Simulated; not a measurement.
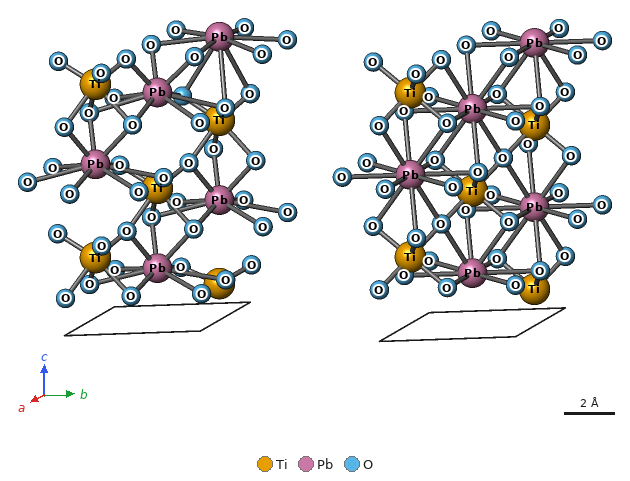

Two geometries of a slab of composition TiPbO3 (cut from the Pm-3m phase), drawn at one scale. One is the start of a relaxation, the other its converged end. Style: ball-and-stick. Shown: the cell of the calculation, outlined in the plane, without the vacuum (origin shifted), slightly off an axis.

All numbers below come from an electronic-structure code, DFT PBEsol, scalar-relativistic, plane waves, PAW. (plane-wave cutoff 420 eV; k-point mesh 6 × 6 × 1; occupations gaussian; smearing width 0.05 eV; no spin polarisation; dipole correction; atoms relaxed in a fixed cell; force threshold 0.02 eV/Å; at most 60 steps)

Q: Which one is relaxed?

A: The left one is the relaxed one. The slab is the (1 1 1) face of TiPbO3. The atom that moves furthest relative to the structure's centre is a Pb atom (0.68 Å along the normal (+c)). By element the largest moves are Pb 0.68 Å, O 0.36 Å, Ti 0.35 Å. The cell doesn't change. Some distances before and after: O–Pb 2.771 → 3.543 Å, O–Pb 2.771 → 3.419 Å, O–Pb 2.771 → 3.354 Å, O–Pb 2.771 → 2.277 Å. Bond angles that change, for instance: Ti–O–Ti 180.0° → 154.4°, O–Ti–O 90.0° → 111.0°, O–Ti–O 180.0° → 161.9°. Over 8 accepted moves (9 points after the start) the energy falls by 6.766 eV per cell of the calculation. The largest force component goes from 5.6 to 0.0086 eV/Å. 1 step only repeated the SCF at the same geometry.

Time and hardware: the PBEsol relaxation behind this (25 atoms in its input) needed 5.5 min on 4 threads of Arm Neoverse V2, with a peak memory of 2.2 GiB. The command was `dft run input.yaml --threads 4 --pin off --max-ram 9216MiB --backend cpu --events-out ev --progress --plain --runs-dir out`. The host was shared, so the time is rough. The program was a development build.
